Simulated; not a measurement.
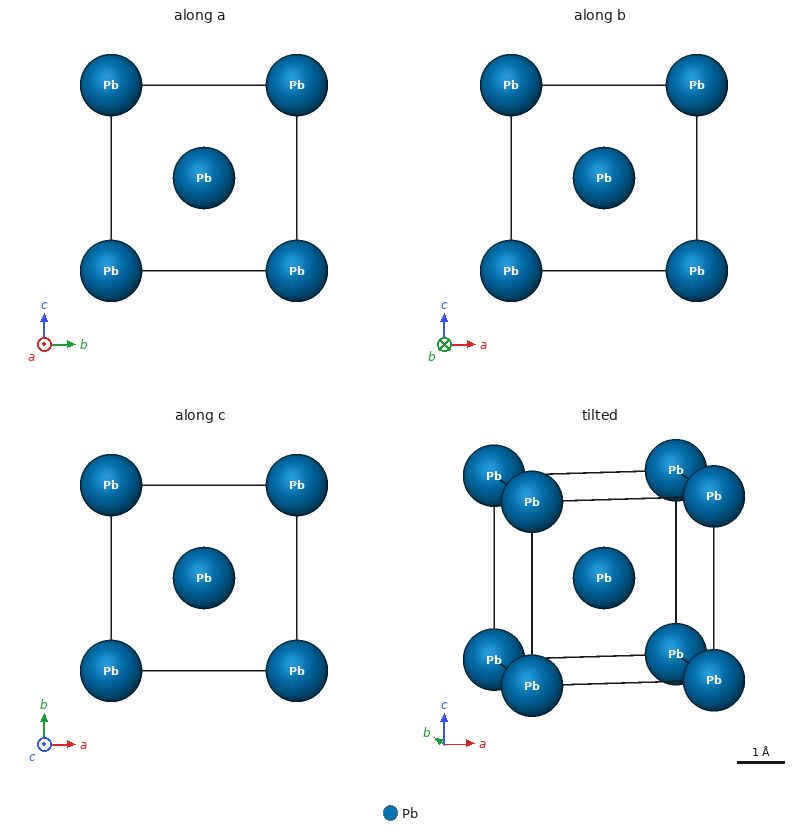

Shown here is a spheres-only view of the crystal, taken along the a axis, along the b axis, along the c axis and slightly off an axis. The wireframe shows the conventional unit cell.

Lattice parameters: a = 3.980 Å, b = 3.980 Å, c = 3.980 Å, α = 90.00°, β = 90.00°, γ = 90.00°.

Question: Put the structure into a table of Wyckoff sites.

Answer: Space group Im-3m (No. 229).
```json
{"atom": "Pb", "site": "2a", "x": "0.0000", "y": "0.0000", "z": "0.0000"}
```

Provenance: a structure type filled with this element by a generator (whether the element takes this form wasn't checked). Earlier steps of the study may have refined or changed the cell and positions. It was run through an electronic-structure code as a DFT input.

Cost: the revPBE equation of state behind this took 1.2 s of wall time on 2 threads of Arm Neoverse V1. The host was shared, and the program was a development build.
